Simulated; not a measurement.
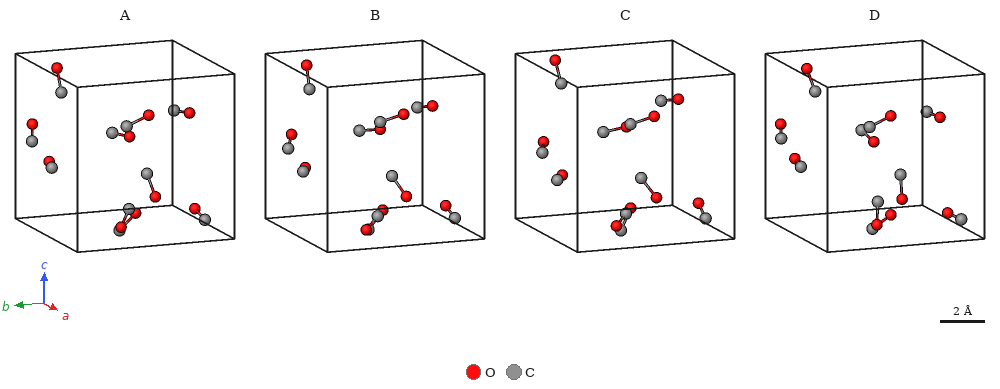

4 geometries from one relaxation of an amorphous cell of composition CO, in shuffled order. Style: ball-and-stick. Shown: the cell of the calculation, from a free direction.

The cell holds 10 CO. The run prepares the start of a later molecular dynamics calculation, from a guessed geometry.

The calculation used DFT PBE-D3(BJ), scalar-relativistic, plane waves, PAW. Settings: plane-wave cutoff 420 eV; k-point mesh 1 × 1 × 1; occupations fermi dirac; smearing width 0.05 eV; no spin polarisation; atoms relaxed in a fixed cell; force threshold 0.3 eV/Å; at most 15 steps.

Put them in the order of the run, from the start to the converged end.

Answer. C, B, A, D. They are steps 0, 3, 8, 13, at +1.550 eV per cell of the calculation, +0.554 eV per cell of the calculation, +0.162 eV per cell of the calculation relative to the last. An O atom moves most: 1.15 Å roughly along [−1 1 1]. Largest moves by element: O 1.15 Å, C 0.89 Å. The cell stays as it was. Some distances before and after: C–O 1.150 → 1.135 Å. After 11 accepted moves (13 points after the start) the energy has fallen by 1.550 eV per cell of the calculation. The largest force component goes from 2.1 to 0.29 eV/Å. The line search rejected the trial step at point 7 of the run, counted from 0. 1 step only repeated the SCF at the same geometry. Cost: 43 s on 1 thread of Intel(R) Xeon(R) Processor @ 2.70GHz, on a shared host, peak memory 0.46 GiB.

Limits of the set-up: the periodic images lie only 7.7 Å apart, so the values are limited by the cell's size.
